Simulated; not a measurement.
ScH3: geometry relaxation (part 2 of 2)

ScH3 (8 atoms in the cell); DFT PBE, scalar-relativistic, plane waves, PAW, no spin polarisation; cutoff 420 eV, 6×6×6 k-mesh, Gaussian smearing of 0.2 eV. The structure was made by a generator, so it may or may not be a known phase.

Geometry of the input (Å; fractional positions):
```
0.0321  -0.0232  3.3901
4.3728  -0.0865  0.0426
-2.2613  3.9492  -0.0479
Sc 0.7668  0.2521  0.6182
Sc 0.3394  0.7257  0.3962
H  0.7288  0.7654  0.1286
H  0.7223  0.3679  0.2522
H  0.2357  0.1726  0.8712
H  0.2609  0.6427  0.7890
H  0.6788  0.8694  0.6277
H  0.2673  0.2044  0.3168
```

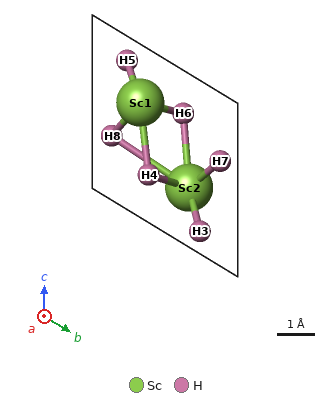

The geometry at step 4 of the log (ball-and-stick view of the cell of the calculation, along the a axis; atoms are numbered from 1 in the order of the input).

### Log, continued
```
SCF iter   1: F=—  HF=-4370.816924 eV  |F-HF|=—  |Δ(HF+E_count)|=         —  Δρ=4.77e-3  dr2=1.41e-2  ethr=4.92e-5  ⟨swp⟩=1.2  Hψ=13585  notcnv=0
preconditioner: auto → none  [insulator: Δε(μ)=2.370 eV  Ē_g=6.954 eV  σ=0.200 eV  W_gap=1.00  n_scr=8 (ndim 8)  ℏωp=15.2 eV  f_vac=0.054  D(μ)=0.00/eV (n_scr^D=0)  ε∞_Penn≈5.7]
SCF iter   2: F=—  HF=-4370.814876 eV  |F-HF|=—  |Δ(HF+E_count)|=   2.05e-3  Δρ=2.24e-3  dr2=3.59e-3  ethr=4.92e-5  ⟨swp⟩=2.0  Hψ=3120  notcnv=0
SCF iter   3: F=—  HF=-4370.815137 eV  |F-HF|=—  |Δ(HF+E_count)|=   2.61e-4  Δρ=1.58e-3  dr2=3.40e-3  ethr=1.28e-5  ⟨swp⟩=2.6  Hψ=3783  notcnv=0
SCF iter   4: F=—  HF=-4370.814577 eV  |F-HF|=—  |Δ(HF+E_count)|=   5.60e-4  Δρ=4.70e-4  dr2=1.35e-4  ethr=1.21e-5  ⟨swp⟩=2.3  Hψ=2987  notcnv=0
SCF iter   5: F=—  HF=-4370.814628 eV  |F-HF|=—  |Δ(HF+E_count)|=   5.15e-5  Δρ=1.29e-4  dr2=1.02e-5  ethr=4.82e-7  ⟨swp⟩=2.1  Hψ=2920  notcnv=0
SCF iter   6: F=-4370.814634 eV  HF=-4370.814634 eV  |F-HF|=1.24e-7  |Δ(HF+E_count)|=   5.08e-6  Δρ=1.45e-5  dr2=1.57e-7  ethr=2.86e-9  ⟨swp⟩=4.8  Hψ=12017  notcnv=0
SCF 7 converged in 6 iterations: F = -4370.814634 eV  dr2 = 1.57e-7
relax step   7: F+E_penalty+E_count = -4370.81463366 eV  Δ(F+E_penalty+E_count) = -1.355e-2 eV  max|allowed force component| = 7.267e-3 eV/Å  Δτ_max = 0.0511 Å  P = +0.041 GPa  Ω = 72.078 Å³  energy of the carried Pulay correction = -1.814e-2 eV  (6 SCF iters, dr2 threshold 8.00e-7 eV, accepted)
Basis set: ecut = 420 eV, 1409 PW (Γ), exchange–correlation on 48×72×72 points (8 copies of the dense FFT grid, shifted against one another)
Initial wavefunctions: pseudopotential atomic-orbital guess (no wavefunctions were taken with the density)
iter 1 solved again at ethr=7.05e-7 eV; its pass at ethr=3.10e-3 eV (dr2=1.97e-4 eV) is discarded
SCF iter   1: F=—  HF=-4370.858315 eV  |F-HF|=—  |Δ(HF+E_count)|=         —  Δρ=1.66e-3  dr2=2.02e-4  ethr=7.05e-7  ⟨swp⟩=2.4  Hψ=15895  notcnv=0
preconditioner: auto → none  [insulator: Δε(μ)=2.380 eV  Ē_g=6.975 eV  σ=0.200 eV  W_gap=1.00  n_scr=8 (ndim 8)  ℏωp=15.2 eV  f_vac=0.048  D(μ)=0.00/eV (n_scr^D=0)  ε∞_Penn≈5.7]
SCF iter   2: F=—  HF=-4370.862944 eV  |F-HF|=—  |Δ(HF+E_count)|=   4.63e-3  Δρ=8.28e-4  dr2=4.43e-5  ethr=7.05e-7  ⟨swp⟩=2.0  Hψ=3136  notcnv=0
SCF iter   3: F=—  HF=-4370.864549 eV  |F-HF|=—  |Δ(HF+E_count)|=   1.61e-3  Δρ=1.16e-4  dr2=5.29e-6  ethr=1.58e-7  ⟨swp⟩=2.0  Hψ=3136  notcnv=0
SCF iter   4: F=—  HF=-4370.864561 eV  |F-HF|=—  |Δ(HF+E_count)|=   1.26e-5  Δρ=2.48e-5  dr2=2.71e-7  ethr=1.89e-8  ⟨swp⟩=2.8  Hψ=3880  notcnv=0
SCF iter   5: F=—  HF=-4370.864561 eV  |F-HF|=—  |Δ(HF+E_count)|=   2.10e-7  Δρ=1.30e-5  dr2=2.87e-7  ethr=9.67e-10  ⟨swp⟩=2.0  Hψ=3144  notcnv=0
SCF iter   6: F=-4370.864561 eV  HF=-4370.864561 eV  |F-HF|=7.51e-9  |Δ(HF+E_count)|=   5.02e-8  Δρ=1.76e-6  dr2=1.00e-9  ethr=7.14e-12  ⟨swp⟩=3.8  Hψ=9770  notcnv=0
SCF 8 converged in 6 iterations: F = -4370.864561 eV  dr2 = 1.00e-9
relax step   8: F+E_penalty+E_count = -4370.86456113 eV  Δ(F+E_penalty+E_count) = -4.993e-2 eV  max|allowed force component| = 9.241e-3 eV/Å  Δτ_max = 0.0000 Å  P = +0.554 GPa  Ω = 72.078 Å³  stress off target by 9.57e-1 GPa  SCF on the basis re-selected at this cell (its energy is not comparable with the rows above)  (6 SCF iters)
basis re-selected at this cell: Δ(F+E_penalty+E_count) = -4.993e-2 eV, ΔP = +0.513 GPa vs the last step (what re-selecting the basis moved, of the pressure what is left beyond the Pulay correction that the steps carried, after the strain that the cell walked since its last selection, with what the two solves' SCF thresholds leave and, on support functions, any second-order correction that the steps lacked; it is no measure of the basis error at this ecutwfc). The dense FFT grid was sized anew with the basis: this SCF ran on 24×36×36 points, the steps before it on 24×30×32, so part of this shift can come from that change (see relax.cell in the input reference). This SCF's stress stands 9.57e-1 GPa from its target on what of the cell is left free (relax.cell.stress_tol is 2.50e-1 GPa) and its largest allowed force component is 9.24e-3 eV/Å (relax.f_tol is 2.50e-2 eV/Å): not within both, so this SCF does not close the relaxation
Crystal: 8 atoms, lattice volume = 72.932 Å³
iter 1 solved again at ethr=4.92e-6 eV; its pass at ethr=3.10e-3 eV (dr2=1.38e-3 eV) is discarded
SCF iter   1: F=—  HF=-4370.866692 eV  |F-HF|=—  |Δ(HF+E_count)|=         —  Δρ=1.66e-3  dr2=1.36e-3  ethr=4.92e-6  ⟨swp⟩=2.0  Hψ=13443  notcnv=0
preconditioner: auto → none  [insulator: Δε(μ)=2.410 eV  Ē_g=6.929 eV  σ=0.200 eV  W_gap=1.00  n_scr=8 (ndim 8)  ℏωp=15.1 eV  f_vac=0.054  D(μ)=0.00/eV (n_scr^D=0)  ε∞_Penn≈5.7]
SCF iter   2: F=—  HF=-4370.866641 eV  |F-HF|=—  |Δ(HF+E_count)|=   5.13e-5  Δρ=6.89e-4  dr2=2.28e-4  ethr=4.84e-6  ⟨swp⟩=2.0  Hψ=2925  notcnv=0
SCF iter   3: F=—  HF=-4370.866700 eV  |F-HF|=—  |Δ(HF+E_count)|=   5.96e-5  Δρ=3.28e-4  dr2=9.10e-5  ethr=8.15e-7  ⟨swp⟩=2.7  Hψ=3839  notcnv=0
SCF iter   4: F=—  HF=-4370.866706 eV  |F-HF|=—  |Δ(HF+E_count)|=   5.54e-6  Δρ=1.75e-4  dr2=5.46e-5  ethr=3.25e-7  ⟨swp⟩=2.0  Hψ=3140  notcnv=0
SCF iter   5: F=-4370.866696 eV  HF=-4370.866696 eV  |F-HF|=2.82e-7  |Δ(HF+E_count)|=   9.97e-6  Δρ=3.62e-5  dr2=7.46e-7  ethr=2.86e-9  ⟨swp⟩=5.0  Hψ=11954  notcnv=0
SCF 9 converged in 5 iterations: F = -4370.866696 eV  dr2 = 7.46e-7
relax step   9: F+E_penalty+E_count = -4370.86669632 eV  Δ(F+E_penalty+E_count) = -2.135e-3 eV  max|allowed force component| = 1.964e-3 eV/Å  Δτ_max = 0.0131 Å  P = +0.057 GPa  Ω = 72.932 Å³  energy of the carried Pulay correction = -1.019e-3 eV  (5 SCF iters, dr2 threshold 8.00e-7 eV, accepted)
iter 1 solved again at ethr=7.30e-9 eV; its pass at ethr=3.10e-3 eV (dr2=2.04e-6 eV) is discarded
SCF iter   1: F=—  HF=-4370.867375 eV  |F-HF|=—  |Δ(HF+E_count)|=         —  Δρ=1.53e-4  dr2=1.29e-6  ethr=7.30e-9  ⟨swp⟩=3.4  Hψ=18111  notcnv=0
preconditioner: auto → none  [insulator: Δε(μ)=2.417 eV  Ē_g=6.939 eV  σ=0.200 eV  W_gap=1.00  n_scr=8 (ndim 8)  ℏωp=15.1 eV  f_vac=0.050  D(μ)=0.00/eV (n_scr^D=0)  ε∞_Penn≈5.7]
SCF iter   2: F=—  HF=-4370.867654 eV  |F-HF|=—  |Δ(HF+E_count)|=   2.79e-4  Δρ=7.69e-5  dr2=5.29e-7  ethr=4.59e-9  ⟨swp⟩=2.0  Hψ=3121  notcnv=0
SCF iter   3: F=—  HF=-4370.867727 eV  |F-HF|=—  |Δ(HF+E_count)|=   7.29e-5  Δρ=3.68e-5  dr2=6.22e-7  ethr=1.89e-9  ⟨swp⟩=2.0  Hψ=3165  notcnv=0
SCF iter   4: F=—  HF=-4370.867743 eV  |F-HF|=—  |Δ(HF+E_count)|=   1.63e-5  Δρ=2.36e-6  dr2=2.90e-9  ethr=1.89e-9  ⟨swp⟩=2.0  Hψ=2980  notcnv=0
SCF iter   5: F=-4370.867743 eV  HF=-4370.867743 eV  |F-HF|=2.88e-9  |Δ(HF+E_count)|=   1.96e-8  Δρ=7.76e-7  dr2=3.57e-10  ethr=7.14e-12  ⟨swp⟩=4.9  Hψ=7628  notcnv=0
SCF 10 converged in 5 iterations: F = -4370.867743 eV  dr2 = 3.57e-10
relax step  10: F+E_penalty+E_count = -4370.86774330 eV  Δ(F+E_penalty+E_count) = -1.047e-3 eV  max|allowed force component| = 2.094e-3 eV/Å  Δτ_max = 0.0000 Å  P = +0.057 GPa  Ω = 72.932 Å³  stress off target by 1.18e-1 GPa  SCF on the basis re-selected at this cell (its energy is not comparable with the rows above)  (5 SCF iters)
basis re-selected at this cell: Δ(F+E_penalty+E_count) = -1.047e-3 eV, ΔP = -0.000 GPa vs the last step (what re-selecting the basis moved, of the pressure what is left beyond the Pulay correction that the steps carried, after the strain that the cell walked since its last selection, with what the two solves' SCF thresholds leave and, on support functions, any second-order correction that the steps lacked; it is no measure of the basis error at this ecutwfc). This SCF's stress stands 1.18e-1 GPa from its target on what of the cell is left free (relax.cell.stress_tol is 2.50e-1 GPa) and its largest allowed force component is 2.09e-3 eV/Å (relax.f_tol is 2.50e-2 eV/Å): within both
SCF converged after 5 iterations
Free energy (F): -4370.867743 eV
Harris-Foulkes:  -4370.867743 eV  (|F-HF|=2.88e-9)
Internal energy: -4370.867743 eV  (E = F + TS)
E sigma→0 (E₀):  -4370.867743 eV
Fermi energy:    5.370420 eV
--- Per-component energies (eV) ---
  E_band       = -415.199933
  E_kinetic    = 607.875082
  E_local      = -2143.326796  (includes V_loc(G=0)·N_el)
  E_nonlocal   = 168.158976
  E_hartree    = 758.969684
  E_xc         = -266.196291
  E_vxc        = -332.813177  (∫ρ·V_xc dr)
  E_paw        = -1912.120345  (= ΣΔE_a)
  E_vpaw       = -233.025875  (= ΣTr[D̂ρ^β])
  E_aug_tail   = -0.007229  (compensation charges beyond the density's cutoff)
  E_ewald      = -1584.220824
  E_smearing   = -0.000000  (= −TS)
  E_closure    = 0.000000  (closes the sum)
  Σ components = -4370.867743   (vs F -4370.867743, Δ=0.00e0)
--- Forces (eV/Å), atoms counted from 1 ---
  atom   1  Sc    -0.00093659    -0.00113439    -0.00013376
  atom   2  Sc    -0.00036181     0.00053921     0.00156971
  atom   3  H     -0.00020344    -0.00133445     0.00048389
  atom   4  H     -0.00006582     0.00209367     0.00022423
  atom   5  H      0.00122070     0.00123994    -0.00068855
  atom   6  H     -0.00036541    -0.00199306    -0.00036947
  atom   7  H      0.00133156    -0.00072898    -0.00097472
  atom   8  H     -0.00061897     0.00131818    -0.00011133
  max |Σ_I F_I| component: 2.21e-7 eV/Å
--- Stress (GPa, compression-positive) ---
        0.110973       0.017460       0.009287
        0.017460       0.067068      -0.002209
        0.009287      -0.002209      -0.007561
  P = ⅓ Tr σ = 0.0568 GPa (0.568 kbar)
--- Band table (eV; the first three rows and the last of 112) ---
  k-point 0: bands = ["-43.4933", "-43.4475", "-22.2215", "-22.2212", "-22.0415", "-22.0413", "-21.9520", "-21.8797", "-2.2685", "2.0437", "2.6908", "2.6970", "3.0768", "3.0885", "6.9679", "8.1541", "8.1563", "9.2667", "9.2678", "9.2902", "9.2937", "11.1628"]
  k-point 1: bands = ["-43.4906", "-43.4502", "-22.2270", "-22.2139", "-22.0503", "-22.0361", "-21.9478", "-21.8840", "-2.0818", "1.4687", "2.5386", "2.7374", "3.3088", "3.3833", "7.0156", "8.1096", "8.1772", "8.8699", "9.1877", "9.1922", "9.3197", "11.0865"]
  k-point 2: bands = ["-43.4837", "-43.4572", "-22.2374", "-22.1961", "-22.0711", "-22.0262", "-21.9368", "-21.8950", "-1.5682", "0.5460", "2.3914", "2.5069", "3.7714", "3.8840", "6.9598", "8.0287", "8.0777", "8.2244", "9.0364", "9.0845", "9.4145", "11.0111"]
  k-point 111: bands = ["-43.4418", "-43.4417", "-22.2656", "-22.2655", "-22.0929", "-22.0928", "-22.0477", "-22.0476", "1.6329", "1.6334", "1.9792", "1.9806", "2.5266", "2.5273", "7.5697", "7.5702", "8.0613", "8.0620", "9.5468", "9.5473", "11.3207", "11.3217"]
--- Relaxed structure (8 steps of the walk, 8 accepted, 2 SCFs on fresh bases) ---
  F+E_penalty+E_count = -4370.86774330 eV   max|allowed force component| = 2.094e-3 eV/Å   (the final SCF, on the basis selected at the relaxed cell)
  cell:  # Å, volume = 72.9321 Å³
    - [0.0026326976790674098, -0.0020707871359864766, 3.1928765798811214]
    - [5.13305308342329, -0.0028103553705344326, -0.004991114073988952]
    - [-2.5689424325974617, 4.451409967978237, 0.005373137407180727]
  atoms:
    - { symbol: Sc, position: [0.7500144337541474, 0.3335468905625044, 0.6667599266196204] }
    - { symbol: Sc, position: [0.2499527984389739, 0.6664826472928986, 0.33324982620054705] }
    - { symbol: H, position: [0.7499699244665035, 0.6829033967480708, 0.09234022776798609] }
    - { symbol: H, position: [0.7499352982658903, 0.4089227403594199, 0.3170610972018446] }
    - { symbol: H, position: [0.2500186892235366, 0.3170168384360174, 0.9076566506091192] }
    - { symbol: H, position: [0.2500485743448875, 0.5911348601050113, 0.6829757391428383] }
    - { symbol: H, position: [0.7500424088524028, 0.9077795027842637, 0.5905716994582897] }
    - { symbol: H, position: [0.25001787255365787, 0.09221312371181489, 0.4093848328997558] }
```

### Trajectory as extended XYZ (Å, eV, eV/Å), 10 frames, from step=1 to step=10
```
8
Lattice="0.0321 -0.0232 3.3901 4.3728 -0.0865 0.0426 -2.2613 3.9492 -0.0479" Properties=species:S:1:pos:R:3:forces:R:3 step=1 energy=-4366.85742 pressure_GPa=18.88
Sc   -0.2708    2.4017    2.5807    5.1073   1.9880   1.0119
Sc    2.2880    1.4942    1.1626   -3.7436  -5.7572  -7.6739
H     3.0795    0.4246    2.4971    0.2838   0.5481   0.7960
H     1.0613    0.9476    2.4521   -0.0195   0.0439   0.5132
H    -1.2080    3.4203    0.7645    0.4008  -0.7026   0.3841
H     1.0343    3.0544    0.8741   -0.3911  -0.0361   0.2320
H     2.4038    2.3881    2.3083   -0.5374   3.3843   4.8751
H     0.1860    1.2270    0.8997   -1.1003   0.5315  -0.1385
8
Lattice="0.0122 -0.0197 3.4132 4.4438 -0.0648 0.0166 -2.2790 3.9143 -0.0310" Properties=species:S:1:pos:R:3:forces:R:3 step=2 energy=-4369.24146 pressure_GPa=7.37
Sc   -0.1276    2.4711    2.5854    1.4418   1.0062   0.2500
Sc    2.2280    1.3888    1.0286   -1.1085  -2.1768  -2.8798
H     3.1351    0.4971    2.5417   -0.0234   0.2305   0.3068
H     1.0781    0.9493    2.4909    0.1753  -0.1257   0.3777
H    -1.1845    3.3285    0.8076    0.5031  -0.4434   0.0909
H     1.0324    3.0385    0.8938   -0.1428  -0.0235   0.0206
H     2.4478    2.3832    2.3536   -0.0666   1.1096   1.9580
H     0.0988    1.2629    0.8935   -0.7788   0.4229  -0.1242
8
Lattice="-0.0108 0.0021 3.3936 4.5493 -0.0458 -0.0146 -2.3159 3.9421 0.0105" Properties=species:S:1:pos:R:3:forces:R:3 step=3 energy=-4369.95701 pressure_GPa=3.67
Sc   -0.0739    2.5748    2.5507    0.3809   0.3394   0.1997
Sc    2.2225    1.3572    0.9458   -0.0708  -0.8582  -1.4485
H     3.1499    0.5645    2.5590   -0.1262  -0.1564   0.0243
H     1.1307    0.9944    2.5439   -0.0197  -0.0899   0.1305
H    -1.0377    3.2594    0.8253    0.0904   0.2143   0.1021
H     1.0465    3.0606    0.8740    0.0865  -0.0968  -0.0110
H     2.5121    2.3908    2.3965    0.0425   0.6000   0.9807
H    -0.0595    1.3921    0.8624   -0.3835   0.0477   0.0222
8
Lattice="-0.0096 -0.0031 3.3305 4.6895 -0.0762 -0.0153 -2.4123 4.1177 0.0066" Properties=species:S:1:pos:R:3:forces:R:3 step=4 energy=-4370.36863 pressure_GPa=2.32
Sc   -0.0572    2.7029    2.4969    0.1822   0.1713   0.0895
Sc    2.2901    1.3648    0.8777    0.0426  -0.5033  -0.8146
H     3.1476    0.4756    2.4974   -0.1724  -0.1759   0.0461
H     1.1415    1.1040    2.4996   -0.0947   0.0439   0.0639
H    -0.9536    3.5196    0.8291    0.1312   0.2927   0.0303
H     1.1185    3.0427    0.8470    0.1210  -0.1702  -0.0180
H     2.6538    2.4246    2.4013    0.1886   0.3096   0.5794
H    -0.2706    1.5195    0.8382   -0.3986   0.0320   0.0233
8
Lattice="-0.0064 -0.0038 3.2558 4.8373 -0.0884 -0.0135 -2.4967 4.2765 0.0065" Properties=species:S:1:pos:R:3:forces:R:3 step=5 energy=-4370.68018 pressure_GPa=2.70
Sc   -0.0291    2.8295    2.4365   -0.1488  -0.2056   0.0914
Sc    2.3756    1.3768    0.8132   -0.0565  -0.0985  -0.1329
H     3.1515    0.3859    2.4378   -0.0417   0.1073  -0.0017
H     1.1541    1.2208    2.4480   -0.0433   0.0490  -0.0470
H    -0.8644    3.7982    0.8251    0.1248  -0.0797  -0.0525
H     1.2115    3.0180    0.8189   -0.0497  -0.0927  -0.0278
H     2.8261    2.4744    2.3987    0.1626   0.1125   0.1881
H    -0.4883    1.6334    0.8171    0.0526   0.2076  -0.0176
8
Lattice="-0.0013 -0.0039 3.2201 5.0295 -0.0591 -0.0091 -2.5669 4.4193 0.0053" Properties=species:S:1:pos:R:3:forces:R:3 step=6 energy=-4370.80109 pressure_GPa=-0.03
Sc   -0.0176    2.9308    2.4138   -0.0716  -0.1199   0.0335
Sc    2.4878    1.4356    0.7975   -0.0482  -0.0278   0.0298
H     3.2223    0.3841    2.4085   -0.0224   0.0688   0.0015
H     1.2213    1.3336    2.4185   -0.0118   0.0586  -0.0395
H    -0.7812    3.9668    0.8140    0.0673  -0.0300  -0.0400
H     1.2586    3.0440    0.8067   -0.0445  -0.0662  -0.0118
H     3.0165    2.5686    2.4010    0.0899   0.0034   0.0324
H    -0.5624    1.7617    0.8052    0.0413   0.1132  -0.0059
8
Lattice="0.0041 -0.0021 3.1991 5.0879 -0.0160 -0.0027 -2.5578 4.4363 0.0041" Properties=species:S:1:pos:R:3:forces:R:3 step=7 energy=-4370.81463 pressure_GPa=0.04
Sc   -0.0016    2.9521    2.4008   -0.0005   0.0004   0.0028
Sc    2.5364    1.4665    0.7996   -0.0039  -0.0037  -0.0013
H     3.2482    0.4055    2.3980    0.0073  -0.0004  -0.0019
H     1.2652    1.3879    2.4006    0.0011   0.0002  -0.0024
H    -0.7179    4.0118    0.8027    0.0002   0.0047   0.0014
H     1.2700    3.0327    0.8001    0.0000  -0.0019   0.0015
H     3.1035    2.6067    2.3995   -0.0041   0.0013   0.0001
H    -0.5668    1.8098    0.8010   -0.0001  -0.0005  -0.0003
8
Lattice="0.0041 -0.0021 3.1991 5.0879 -0.0160 -0.0027 -2.5578 4.4363 0.0041" Properties=species:S:1:pos:R:3:forces:R:3 step=8 energy=-4370.86456 pressure_GPa=0.55
Sc   -0.0016    2.9521    2.4008   -0.0027   0.0012   0.0027
Sc    2.5364    1.4665    0.7996   -0.0018  -0.0047  -0.0013
H     3.2482    0.4055    2.3980    0.0064  -0.0050  -0.0018
H     1.2652    1.3879    2.4006   -0.0024   0.0021  -0.0025
H    -0.7179    4.0118    0.8027    0.0011   0.0092   0.0013
H     1.2700    3.0327    0.8001    0.0034  -0.0038   0.0017
H     3.1035    2.6067    2.3995    0.0025   0.0033   0.0002
H    -0.5668    1.8098    0.8010   -0.0065  -0.0023  -0.0003
8
Lattice="0.0026 -0.0021 3.1929 5.1331 -0.0028 -0.0050 -2.5689 4.4514 0.0054" Properties=species:S:1:pos:R:3:forces:R:3 step=9 energy=-4370.86670 pressure_GPa=0.06
Sc    0.0012    2.9655    2.3966   -0.0009  -0.0011  -0.0001
Sc    2.5656    1.4810    0.7965   -0.0004   0.0006   0.0015
H     3.2701    0.4076    2.3916    0.0001  -0.0014   0.0005
H     1.2865    1.4087    2.3941   -0.0005   0.0020   0.0003
H    -0.7038    4.0389    0.8016    0.0009   0.0009  -0.0007
H     1.2805    3.0380    0.7991   -0.0003  -0.0017  -0.0004
H     3.1445    2.6248    2.3934    0.0014  -0.0004  -0.0010
H    -0.5777    1.8216    0.8000   -0.0003   0.0013  -0.0001
8
Lattice="0.0026 -0.0021 3.1929 5.1331 -0.0028 -0.0050 -2.5689 4.4514 0.0054" Properties=species:S:1:pos:R:3:forces:R:3 step=10 energy=-4370.86774 pressure_GPa=0.06
Sc    0.0012    2.9655    2.3966   -0.0009  -0.0011  -0.0001
Sc    2.5656    1.4810    0.7965   -0.0004   0.0005   0.0016
H     3.2701    0.4076    2.3916   -0.0002  -0.0013   0.0005
H     1.2865    1.4087    2.3941   -0.0001   0.0021   0.0002
H    -0.7038    4.0389    0.8016    0.0012   0.0012  -0.0007
H     1.2805    3.0380    0.7991   -0.0004  -0.0020  -0.0004
H     3.1445    2.6248    2.3934    0.0013  -0.0007  -0.0010
H    -0.5777    1.8216    0.8000   -0.0006   0.0013  -0.0001
```

### Results in brief

```tsv
quantity	value
outcome	converged
space group (tolerance 0.01 Å)	P1 (1) → P2₁/m (11)
electrons treated	28
free energy	−4370.8677 eV
Fermi energy	5.370 eV
gap on the k-point mesh	2.42 eV
pressure	0.06 GPa
final volume	72.93 Å³
largest force (length of the vector) at the end	0.002 eV/Å
final cell	a = 3.193 Å, b = 5.133 Å, c = 5.140 Å, α = 120.02°, β = 90.00°, γ = 90.01°
hardware	1 thread of Arm Neoverse V2, 24 GiB of memory available, shared host
wall time	2.3 min
peak memory	0.47 GiB
```
